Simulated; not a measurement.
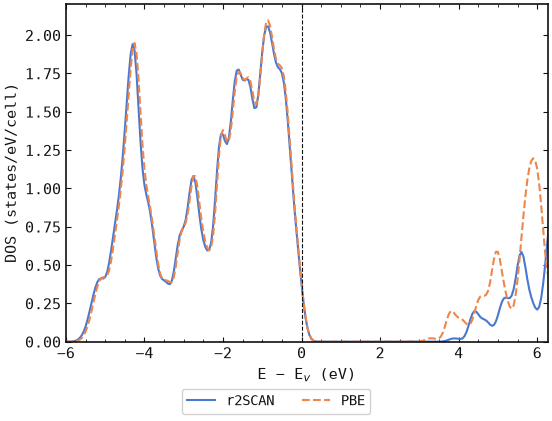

Total densities of states of AlN, space group F-43m, 2 atoms in the cell, zincblende type, hydrostatic strain +3.0%, by two methods on the same cell. The curves are built from the levels of the k mesh with Gaussians 0.3 eV wide, which also blur the band edges. Each is counted from its own valence-band top.

> How do the methods compare?

r2SCAN gives a gap of 3.86 eV and PBE gives a gap of 3.27 eV.

Settings. r2SCAN: DFT, r2SCAN, plane waves, PAW, no spin polarisation, 10×10×10 k mesh, 500 eV cutoff. PBE: DFT, PBE, plane waves, PAW, no spin polarisation, 10×10×10 k mesh, 420 eV cutoff, Fermi-Dirac smearing of 0.02 eV.

Cost: of two timed runs behind this (inputs of 2 atoms), the shorter took 0.58 s of wall time and the longer 1.1 s, on 2 threads of AMD EPYC 7R13 (Zen 3). The hosts were shared, and the program was a development build.
